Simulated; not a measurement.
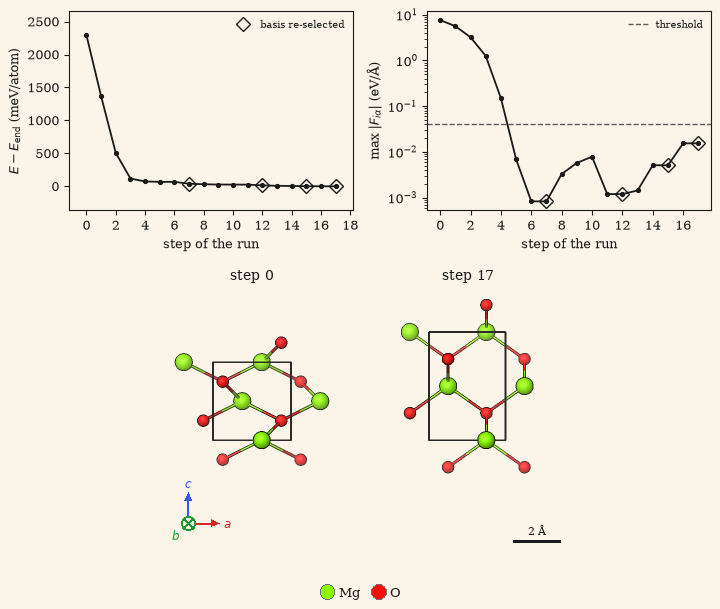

First and last geometry of a relaxation of solid MgO (a generated structure, set up in C222_1) (coarse preliminary run), with the history of the run. The picture is a ball-and-stick view of the cell of the calculation, seen along the b axis.

These are results of DFT PBE, scalar-relativistic, plane waves, PAW, not measurements. (plane-wave cutoff 420 eV; k-point mesh 6 × 6 × 6; occupations gaussian; smearing width 0.1 eV; no spin polarisation; cell and atoms relaxed; force threshold 0.04 eV/Å; at most 70 steps)

> Read the history and describe the run.

It converged. The largest moves relative to the cell, 0.57 Å, are those of Mg and O atoms. By element the largest moves are Mg 0.57 Å, O 0.57 Å. The volume changes by +33.3 %, with a = b 3.325 → 3.260 Å (−2.0 %), c 3.325 → 4.611 Å (+38.7 %). Near-neighbour distances that change, for instance: Mg–Mg 2.036 → 3.256 Å, Mg–O 2.036 → 1.997 Å. Among the angles between lasting bonds that change: Mg–O–Mg 60.0° → 109.3°, O–Mg–O 60.0° → 109.3°, O–Mg–O 146.4° → 109.7°. The space group, which depends on the tolerance, stays C222_1 (No. 20). After 13 accepted moves (17 points after the start) the energy has fallen by 2292 meV per atom. The largest force component goes from 7.6 to 0.015 eV/Å. Pressure: 48.61 GPa at the start and 0.12 GPa at the end. At 4 points the geometry stayed and the basis and grid were re-selected for the new cell (energy shift of 28.1 meV per atom at most each time).

| step | E − E(0), meV/atom | largest force component, eV/Å | pressure, GPa | volume, Å³/atom | note |
| --- | --- | --- | --- | --- | --- |
| 0 | 0.00 | 7.5984 | 48.61 | 9.190 |  |
| 1 | -925.94 | 5.6252 | 27.29 | 9.819 |  |
| 2 | -1786.00 | 3.2103 | 12.80 | 10.526 |  |
| 3 | -2174.34 | 1.2541 | 2.63 | 11.140 |  |
| 4 | -2218.87 | 0.1495 | -3.48 | 11.700 |  |
| 5 | -2225.10 | 0.0069 | 0.45 | 11.401 |  |
| 6 | -2225.05 | 0.0008 | 0.02 | 11.440 |  |
| 7 | -2253.14 | 0.0008 | 3.28 | 11.440 | same geometry, new basis |
| 8 | -2261.44 | 0.0033 | 1.56 | 11.744 |  |
| 9 | -2265.72 | 0.0057 | -0.04 | 12.002 |  |
| 10 | -2266.22 | 0.0078 | -1.11 | 12.162 |  |
| 11 | -2267.13 | 0.0012 | -0.12 | 12.061 |  |
| 12 | -2278.18 | 0.0012 | 0.71 | 12.061 | same geometry, new basis |
| 13 | -2284.86 | 0.0014 | 0.69 | 12.136 |  |
| 14 | -2287.58 | 0.0051 | -0.09 | 12.234 |  |
| 15 | -2291.01 | 0.0051 | 0.21 | 12.234 | same geometry, new basis |
| 16 | -2292.09 | 0.0154 | 0.09 | 12.252 |  |
| 17 | -2292.48 | 0.0154 | 0.12 | 12.252 | same geometry, new basis |

Timing: the PBE cell relaxation behind this (4 atoms in its input) took 59 s of wall time on one thread of Intel Xeon Platinum 8375C (Ice Lake), with a peak memory of 0.38 GiB. The command was `dft run input.yaml --threads 1 --pin off --max-ram 2560MiB --backend cpu --events-out ev --progress --plain --runs-dir out`. The host was shared, so the time is rough. The program was a development build.
